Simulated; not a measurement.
Geometry relaxation of GaSb

- system: GaSb (Fm-3m, 2 atoms in the cell)
- method: DFT, PBE, PAW with the program's default frozen-core files, scalar-relativistic, no spin polarisation

The structure was built on a prototype by a generator; it need not be a known phase. Its volume is 0.86 times that of the source entry. It belongs to a series of runs on one base structure; here: rocksalt relaxed under pressure, PAW files.

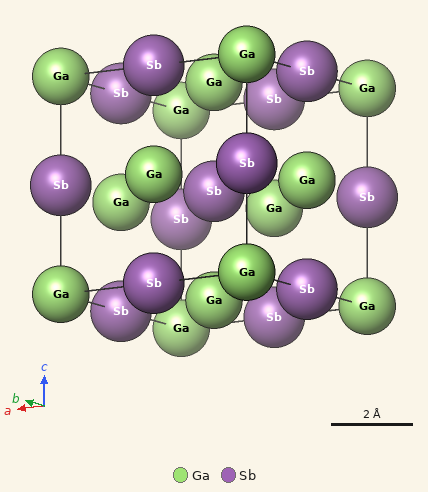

The input geometry (spheres-only view of the cell 4 times as large as that of the calculation, set on its symmetry axes, seen at an oblique angle).

### Results in brief

| quantity | value |
| --- | --- |
| outcome | converged |
| space group (tolerance 0.01 Å) | Fm-3m (225) |
| electrons treated | 28 |
| free energy | −10267.2092 eV |
| Fermi energy | 12.054 eV |
| pressure | 12.01 GPa |
| final volume | 41.89 Å³ |
| largest force (length of the vector) at the end | under 0.001 eV/Å |
| final cell | a = 3.898 Å, b = 3.898 Å, c = 3.898 Å, α = 60.00°, β = 60.00°, γ = 60.00° |
| hardware | 1 thread of Arm Neoverse V2, 24 GiB of memory available, shared host |
| wall time | 8.5 s |
| peak memory | 0.36 GiB |

### Notes

The cell was relaxed to the target pressure of the input; what is minimised is then the enthalpy E + pV.

### Input file
```yaml
crystal:
  lattice:
    - [0.0, 2.7564725874, 2.7564725874]
    - [2.7564725874, 0.0, 2.7564725874]
    - [2.7564725874, 2.7564725874, 0.0]
  atoms:
    - { symbol: Ga, position: [0.0, 0.0, 0.0] }
    - { symbol: Sb, position: [0.5, 0.5, 0.5] }
kpoints:
  mp_grid: { grid: [13, 13, 13] }
scf:
  occupations: { method: fermi_dirac, width: 0.05 }
hamiltonian:
  xc: pbe
  pseudopotentials: { kind: paw }
output:
  forces: true
  stress: true
  eigenvalues: true
  write_density: true
  write_potential: true
  elf: true
  volumetric_format: npy
relax:
  f_tol: 0.005
  max_steps: 40
  cell: { p_target: 12.0, stress_tol: 0.03 }
```

Command:
```bash
dft run input.yaml --threads 1 --pin off --max-ram 3584MiB --backend cpu --events-out ev --progress --plain --runs-dir out
```

### What the program printed
```
Engine: dft, aarch64-unknown-linux-gnu
Pseudopotentials: kind: paw
Pseudopotential: Ga, paw, valence charge 13, recommended cutoff 420 eV (normal), Ga.paw
Pseudopotential: Sb, paw, valence charge 15, recommended cutoff 420 eV (normal), Sb.paw
Functional definition: PBE
  parameter kappa = 0.804
  parameter beta = 0.06672455060314922
  exchange = pbe_x(kappa = kappa, mu = beta*pi^2/3)
  correlation = pbe_c(beta = beta)
Crystal: 2 atoms, lattice volume = 41.888 Å³
Basis set: ecut = 420 eV, 869 PW (Γ), exchange–correlation on 54×54×54 points (8 copies of the dense FFT grid, shifted against one another)
Bands: 18, of which v1, the nominal top of the filled ones, is band 14 counted from 1 (13 counted from 0)
Symmetry: 48 space group operations
Space group: Fm-3m (ITA 225), of the structure as read, at distance tolerance 3.5e-5 Å
k-points: 84 of 2197
Non-local potential: Ga, projectors of the file, l = 0: 2, l = 1: 2, l = 2: 3, l = 3: 1
Non-local potential: Sb, projectors of the file, l = 0: 2, l = 1: 2, l = 2: 2, l = 3: 2
PAW form: soft (Blöchl's): semilocal exchange-correlation on the pseudo side does not see the compensation charge
PAW one-centre angular grid: Ga, 590 points (default); XC on 64 Gauss nodes
PAW one-centre angular grid: Sb, 590 points (default); XC on 64 Gauss nodes
Initial density: superposition of atomic densities (neutral atoms: chi_scale 0, normalization atom), corrected by the library's trained network
Initial wavefunctions: pseudopotential atomic-orbital guess
Functional: x = pbe(κ = 0.804, μ = 0.2195149727645171), c = pbe(β = 0.06672455060314922)
SCF iter   1: F=—  HF=-10267.210372 eV  |F-HF|=—  |Δ(HF+E_count)|=         —  Δρ=1.83e-3  dr2=1.31e-3  ethr=1.77e-3  ⟨swp⟩=5.9  Hψ=7365  notcnv=0
preconditioner: auto → Kerker (q_TF=auto, 2.551 Å⁻¹)  [metal: Δε(μ)=0.075 eV  Ē_g=21.821 eV  σ=0.050 eV  W_gap=0.35  n_scr=14 (ndim 8)  ℏωp=30.4 eV  f_vac=0.000  D(μ)=0.77/eV (n_scr^D=0)]
SCF iter   2: F=—  HF=-10267.209231 eV  |F-HF|=—  |Δ(HF+E_count)|=   1.14e-3  Δρ=1.49e-3  dr2=7.95e-4  ethr=4.68e-6  ⟨swp⟩=2.0  Hψ=3134  notcnv=0
SCF iter   3: F=—  HF=-10267.209341 eV  |F-HF|=—  |Δ(HF+E_count)|=   1.10e-4  Δρ=6.97e-4  dr2=1.60e-4  ethr=2.84e-6  ⟨swp⟩=2.0  Hψ=2270  notcnv=0
SCF iter   4: F=—  HF=-10267.209220 eV  |F-HF|=—  |Δ(HF+E_count)|=   1.21e-4  Δρ=4.96e-4  dr2=3.84e-5  ethr=5.72e-7  ⟨swp⟩=2.0  Hψ=2262  notcnv=0
SCF iter   5: F=—  HF=-10267.209204 eV  |F-HF|=—  |Δ(HF+E_count)|=   1.60e-5  Δρ=2.13e-4  dr2=9.46e-6  ethr=1.37e-7  ⟨swp⟩=3.0  Hψ=3145  notcnv=0
SCF iter   6: F=—  HF=-10267.209205 eV  |F-HF|=—  |Δ(HF+E_count)|=   6.57e-7  Δρ=6.45e-5  dr2=1.00e-6  ethr=3.38e-8  ⟨swp⟩=2.3  Hψ=2553  notcnv=0
SCF iter   7: F=—  HF=-10267.209204 eV  |F-HF|=—  |Δ(HF+E_count)|=   2.45e-7  Δρ=2.59e-5  dr2=1.59e-7  ethr=3.57e-9  ⟨swp⟩=2.0  Hψ=2154  notcnv=0
SCF iter   8: F=-10267.209204 eV  HF=-10267.209204 eV  |F-HF|=2.98e-8  |Δ(HF+E_count)|=   2.60e-8  Δρ=8.33e-6  dr2=1.62e-8  ethr=3.57e-10  ⟨swp⟩=7.9  Hψ=8733  notcnv=0
SCF 1 converged in 8 iterations: F = -10267.209204 eV  dr2 = 1.62e-8
  greatest PAW one-centre occupation: 0.996 electrons in one spin orbital (limit 2), on the Sb atom at site 1 (counted from 0), in its partial waves of l = 2
relax step   1: F+E_penalty+E_count = -10267.20920428 eV  Δ(F+E_penalty+E_count) = +0.000e0 eV  max|allowed force component| = 4.031e-29 eV/Å  Δτ_max = 0.0000 Å  P = +12.011 GPa  Ω = 41.888 Å³  (8 SCF iters, dr2 threshold 1.00e-7 eV, accepted)
Initial density: handed on by an earlier stage of this run
Initial wavefunctions: pseudopotential atomic-orbital guess (no wavefunctions were taken with the density)
iter 1 solved again at ethr=2.71e-7 eV; its pass at ethr=3.10e-3 eV (dr2=7.59e-5 eV) is discarded
SCF iter   1: F=—  HF=-10267.209202 eV  |F-HF|=—  |Δ(HF+E_count)|=         —  Δρ=9.79e-6  dr2=2.21e-8  ethr=2.71e-7  ⟨swp⟩=3.0  Hψ=11171  notcnv=0
eigensolver tolerance schedule: the retry pair's looser diagonalisation over-reported the residual by 3436.83 of it (diagonalisation noise at 0.43 of the residual, at the tolerance the schedule requests for it); recorded, not acted on — ethr = c·dr2/N_el stays at c = 1.0e-1
preconditioner: auto → Kerker (q_TF=auto, 2.551 Å⁻¹)  [metal: Δε(μ)=0.071 eV  Ē_g=21.836 eV  σ=0.050 eV  W_gap=0.33  n_scr=14 (ndim 8)  ℏωp=30.4 eV  f_vac=0.000  D(μ)=0.79/eV (n_scr^D=0)]
SCF iter   2: F=—  HF=-10267.209204 eV  |F-HF|=—  |Δ(HF+E_count)|=   2.01e-6  Δρ=1.71e-6  dr2=8.82e-10  ethr=7.89e-11  ⟨swp⟩=2.6  Hψ=2892  notcnv=0
SCF iter   3: F=—  HF=-10267.209204 eV  |F-HF|=—  |Δ(HF+E_count)|=   1.94e-9  Δρ=1.33e-6  dr2=6.84e-10  ethr=3.15e-12  ⟨swp⟩=2.0  Hψ=2279  notcnv=0
SCF iter   4: F=—  HF=-10267.209204 eV  |F-HF|=—  |Δ(HF+E_count)|=  5.28e-11  Δρ=4.81e-7  dr2=1.28e-10  ethr=2.44e-12  ⟨swp⟩=2.5  Hψ=2734  notcnv=0
SCF iter   5: F=—  HF=-10267.209204 eV  |F-HF|=—  |Δ(HF+E_count)|=  2.91e-11  Δρ=2.15e-7  dr2=1.15e-11  ethr=1.00e-12  ⟨swp⟩=2.0  Hψ=2239  notcnv=0
SCF iter   6: F=-10267.209204 eV  HF=-10267.209204 eV  |F-HF|=0.00e0  |Δ(HF+E_count)|=    0.00e0  Δρ=3.27e-8  dr2=4.09e-13  ethr=1.00e-12  ⟨swp⟩=5.0  Hψ=5884  notcnv=0
SCF 2 converged in 6 iterations: F = -10267.209204 eV  dr2 = 4.09e-13
relax step   2: F+E_penalty+E_count = -10267.20920430 eV  Δ(F+E_penalty+E_count) = -1.854e-8 eV  max|allowed force component| = 2.178e-29 eV/Å  Δτ_max = 0.0000 Å  P = +12.011 GPa  Ω = 41.888 Å³  stress off target by 1.11e-2 GPa  SCF on the basis re-selected at this cell (its energy is not comparable with the rows above)  (6 SCF iters)
```

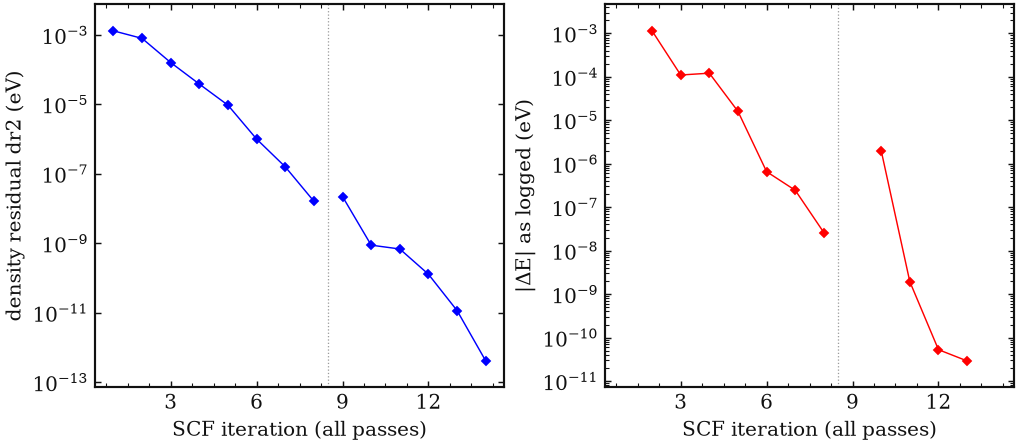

Convergence of the self-consistent field: density residual dr2 and size of the energy change against the SCF iteration. The dotted lines part the SCF passes of the relaxation: geometry steps, rejected trials and re-solves on a re-selected basis. The passes take 8 and 6 iterations.

```
basis re-selected at this cell: Δ(F+E_penalty+E_count) = -1.854e-8 eV, ΔP = +0.000 GPa vs the last step (what re-selecting the basis moved, of the pressure what is left beyond the Pulay correction that the steps carried, after the strain that the cell walked since its last selection, with what the two solves' SCF thresholds leave and, on support functions, any second-order correction that the steps lacked; it is no measure of the basis error at this ecutwfc). This SCF's stress stands 1.11e-2 GPa from its target on what of the cell is left free (relax.cell.stress_tol is 3.00e-2 GPa) and its largest allowed force component is 2.18e-29 eV/Å (relax.f_tol is 5.00e-3 eV/Å): within both
SCF converged after 6 iterations
Free energy (F): -10267.209204 eV
Harris-Foulkes:  -10267.209204 eV  (|F-HF|=0.00e0)
Internal energy: -10267.202515 eV  (E = F + TS)
E sigma→0 (E₀):  -10267.205859 eV
Entropy (-TS):   -0.006690 eV (-3.345 meV/atom)
Fermi energy:    12.053807 eV
--- Per-component energies (eV) ---
  E_band       = -145.453236
  E_kinetic    = 326.063129
  E_local      = -3187.997118  (includes V_loc(G=0)·N_el)
  E_nonlocal   = 785.955045
  E_hartree    = 1495.151166
  E_xc         = -209.666477
  E_vxc        = -157.053168  (∫ρ·V_xc dr)
  E_paw        = -6562.492482  (= ΣΔE_a)
  E_vpaw       = -902.723321  (= ΣTr[D̂ρ^β])
  E_aug_tail   = -0.000123  (compensation charges beyond the density's cutoff)
  E_ewald      = -2914.215654
  E_smearing   = -0.006690  (= −TS)
  E_closure    = -0.000000  (closes the sum)
  Σ components = -10267.209204   (vs F -10267.209204, Δ=0.00e0)
--- Forces (eV/Å), atoms counted from 1 ---
  atom   1  Ga     0.00000000    -0.00000000     0.00000000
  atom   2  Sb     0.00000000    -0.00000000     0.00000000
  max |Σ_I F_I| component: 4.48e-29 eV/Å
--- Stress (GPa, compression-positive) ---
       12.011132      -0.000000       0.000000
       -0.000000      12.011132       0.000000
       -0.000000      -0.000000      12.011132
  P = ⅓ Tr σ = 12.0111 GPa (120.111 kbar)
--- Band table (eV; the first three rows and the last of 84) ---
  k-point 0: bands = ["-16.9990", "-16.9990", "-16.9807", "-16.9807", "-16.9807", "-2.9877", "-2.9877", "-2.9665", "-2.9665", "-2.9665", "-0.9562", "12.1579", "12.1579", "12.1579", "13.1187", "18.4383", "18.4383", "18.4383"]
  k-point 1: bands = ["-16.9989", "-16.9989", "-16.9805", "-16.9801", "-16.9801", "-2.9898", "-2.9898", "-2.9668", "-2.9655", "-2.9655", "-0.8704", "11.0128", "12.1508", "12.1508", "13.9990", "18.1608", "18.1917", "18.1917"]
  k-point 2: bands = ["-16.9987", "-16.9987", "-16.9798", "-16.9782", "-16.9782", "-2.9961", "-2.9961", "-2.9681", "-2.9624", "-2.9624", "-0.6136", "9.4185", "12.1433", "12.1433", "14.7219", "17.2005", "17.2005", "17.7323"]
  k-point 83: bands = ["-17.0052", "-16.9932", "-16.9756", "-16.9721", "-16.9601", "-3.0930", "-3.0054", "-2.9643", "-2.9576", "-2.9304", "3.1395", "5.6201", "7.3444", "7.4175", "14.3881", "15.7968", "18.4041", "19.5787"]
--- Relaxed structure (1 steps of the walk, 1 accepted, 1 SCFs on fresh bases) ---
  F+E_penalty+E_count = -10267.20920430 eV   max|allowed force component| = 2.178e-29 eV/Å   (the final SCF, on the basis selected at the relaxed cell)
  cell:  # Å, volume = 41.8881 Å³
    - [0.0, 2.7564725874, 2.7564725874]
    - [2.7564725874, 0.0, 2.7564725874]
    - [2.7564725874, 2.7564725874, 0.0]
  atoms:
    - { symbol: Ga, position: [0.0, 0.0, 0.0] }
    - { symbol: Sb, position: [0.5, 0.5, 0.5] }
```

### File v_z.tsv
```
# z_ang	v_es[eV]	v_tot[eV]
# format = dft-planar-average/11
# xc	pbe
# density_cutoff_ev	1680
# datasets	Ga=:simpson_from_first_knot:soft	Sb=:simpson_from_first_knot:soft
# lattice	0.000000000	2.756472587	2.756472587
# lattice	2.756472587	0.000000000	2.756472587
# lattice	2.756472587	2.756472587	0.000000000
# sites	2
# site	31	0.000000000	0.000000000	0.000000000
# site	51	2.756472587	2.756472587	2.756472587
0.000000	7.673764e0	-2.774338e0
0.144379	7.695672e0	-2.738011e0
0.288759	7.755652e0	-2.632884e0
0.433138	7.832857e0	-2.478467e0
0.577517	7.868248e0	-2.347230e0
0.721896	7.789645e0	-2.351758e0
0.866276	7.599297e0	-2.538422e0
1.010655	7.334521e0	-2.893965e0
1.155034	6.984914e0	-3.427656e0
1.299414	6.546609e0	-4.123071e0
1.443793	6.118500e0	-4.832956e0
1.588172	5.782031e0	-5.416928e0
1.732552	5.554430e0	-5.820116e0
1.876931	5.440748e0	-6.023497e0
2.021310	5.440748e0	-6.023497e0
2.165689	5.554430e0	-5.820116e0
2.310069	5.782031e0	-5.416928e0
2.454448	6.118500e0	-4.832956e0
2.598827	6.546609e0	-4.123071e0
2.743207	6.984914e0	-3.427656e0
2.887586	7.334521e0	-2.893965e0
3.031965	7.599297e0	-2.538422e0
3.176344	7.789645e0	-2.351758e0
3.320724	7.868248e0	-2.347230e0
3.465103	7.832857e0	-2.478467e0
3.609482	7.755652e0	-2.632884e0
3.753862	7.695672e0	-2.738011e0
```

### Trajectory as extended XYZ (Å, eV, eV/Å), 2 frames, from step=1 to step=2
```
2
Lattice="0.0000 2.7565 2.7565 2.7565 0.0000 2.7565 2.7565 2.7565 0.0000" Properties=species:S:1:pos:R:3:forces:R:3 step=1 energy=-10267.20920 pressure_GPa=12.01
Ga    0.0000    0.0000    0.0000    0.0000   0.0000   0.0000
Sb    2.7565    2.7565    2.7565    0.0000   0.0000   0.0000
2
Lattice="0.0000 2.7565 2.7565 2.7565 0.0000 2.7565 2.7565 2.7565 0.0000" Properties=species:S:1:pos:R:3:forces:R:3 step=2 energy=-10267.20920 pressure_GPa=12.01
Ga    0.0000    0.0000    0.0000    0.0000   0.0000   0.0000
Sb    2.7565    2.7565    2.7565    0.0000   0.0000   0.0000
```

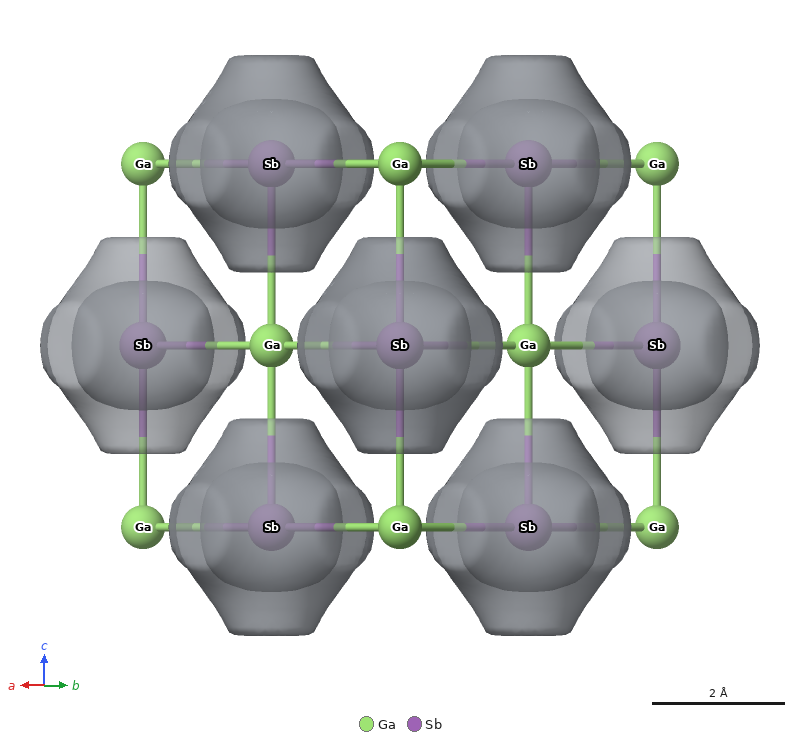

Isosurface of the ELF at 0.4 (grey), seen along [110]. Core shells and regions of very low density are left out. Sticks mark near contacts. The outline is the cell set on symmetry axes. Profiles from the grid: Ga–Sb (2.76 Å): the ELF is about 0.60 at the midpoint, as expected for metallic bonding. Core electrons are frozen (PAW), so the fields are smoothed inside the atomic spheres.

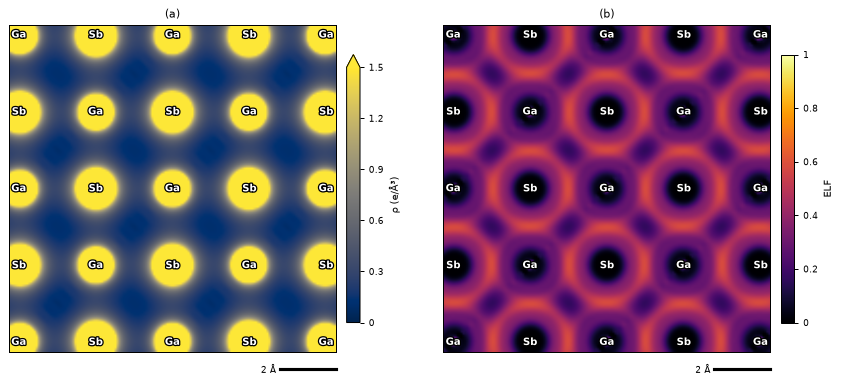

(a) valence pseudo-density; (b) ELF on the (001) plane of the conventional cell. Atoms in the plane: Ga and Sb. Ga–Sb (2.76 Å): ρ at the midpoint is about 0.33 e/Å³; the ELF is about 0.60 at the midpoint, as expected for nearly free electrons, as in a simple metal. Away from the nuclei the density in this plane falls to 0.09 e/Å³ at its lowest. The strong features right at Ga lie inside the PAW spheres (semicore, d or f shells) and say nothing about bonding.
